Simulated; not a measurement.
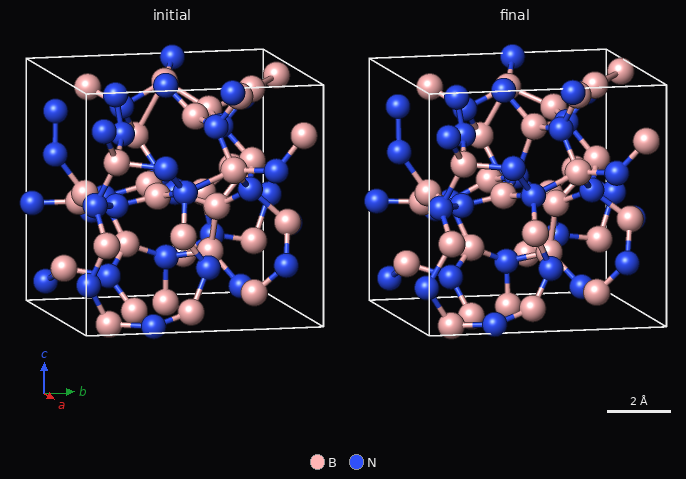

The structure of an amorphous cell of composition B32N32 before (left) and after (right) a relaxation, at one scale.

A ball-and-stick model of the cell of the calculation (origin shifted), seen slightly off an axis.

All numbers below come from DFT, PBEsol, PAW, plane waves. (plane-wave cutoff 420 eV; k-point mesh 1 × 1 × 1; no spin polarisation; atoms relaxed in a fixed cell; force threshold 0.03 eV/Å; at most 80 steps)

What changed between the two?

The largest move is that of an N atom, 0.52 Å roughly along +c. Largest moves by element: N 0.52 Å, B 0.51 Å. The cell stays as it was. Among the contacts that change: B–N 2.629 → 1.743 Å, B–N 2.452 → 1.716 Å, B–B 2.713 → 2.036 Å, B–N 2.401 → 1.826 Å. New near contacts form: B–B (2.71 → 2.04 Å), B–N (2.40 → 1.83 Å), B–N (2.45 → 1.72 Å), B–N (2.63 → 1.74 Å). Bond angles that change, for instance: B–N–B 120.4° → 98.2°, B–N–B 101.9° → 122.1°, B–B–N 101.9° → 120.9°. Over 15 geometry steps the energy falls by 100 meV per atom. The largest force component goes from 4.4 to 0.014 eV/Å.

Limits of the set-up: the periodic images lie only 7.8 Å apart, so the values are limited by the cell's size.

Cost: the PBEsol relaxation behind this (64 atoms in its input) took 13 s on one NVIDIA GB300 GPU, with 8 threads of Arm Neoverse V2. The host was shared with other jobs. The program was a development build.
